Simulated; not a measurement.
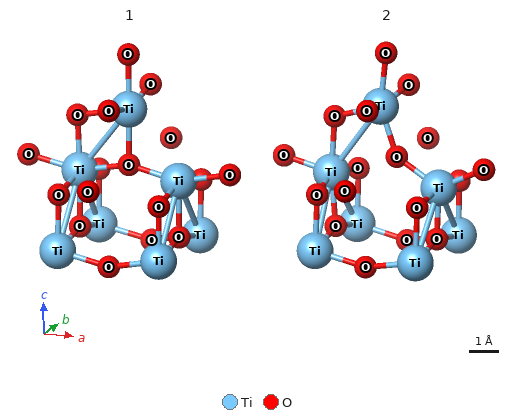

Two geometries of a defect cell of composition Ti₃₆O₇₁, drawn at one scale. One is the start of a relaxation, the other its converged end. The picture is a ball-and-stick view of the atoms within 4.2 Å of the atom that moves most (axes of the cell of the calculation (origin shifted)), seen slightly off an axis.

The calculation used DFT, PBEsol, PAW, plane waves. Settings: plane-wave cutoff 420 eV; k-point mesh 1 × 1 × 1; mesh shifted by (0.25, 0.25, 0.25); no spin polarisation; atoms relaxed in a fixed cell; force threshold 0.03 eV/Å; at most 80 steps.

Which one is relaxed?

Structure 2 is the relaxed one. The atom that moves furthest is an O atom (0.53 Å along [1 0 1]). Largest moves by element: O 0.53 Å, Ti 0.26 Å. The cell stays as it was. Near-neighbour distances that change, for instance: O–Ti 1.867 → 2.576 Å, Ti–Ti 3.024 → 3.463 Å, O–Ti 2.014 → 1.844 Å, O–Ti 1.957 → 1.795 Å. Near contacts open, among them: O–Ti (1.87 → 2.58 Å). Bond angles that change, for instance: Ti–O–Ti 101.3° → 140.7°, Ti–O–Ti 157.0° → 159.4°, Ti–O–Ti 102.6° → 100.3°. After 16 geometry steps the energy has fallen by 1.858 eV per cell of the calculation. Largest force component: 1.7 eV/Å at the start, 0.008 eV/Å at the end. The forces were under the threshold at step 12 (counted from 0), but the run went on from there.

Cost: the PBEsol relaxation behind this (107 atoms in its input) needed 22 s on one NVIDIA GB200 GPU, with 8 threads of Arm Neoverse V2. The command was `dft run in.yaml --threads 8 --pin off --max-ram 118750MiB --runs-dir r --events-out ev --progress --plain --backend cuda --devices 0, --max-vram 170GiB`. The host was shared, so the time is rough. The program was a development build.
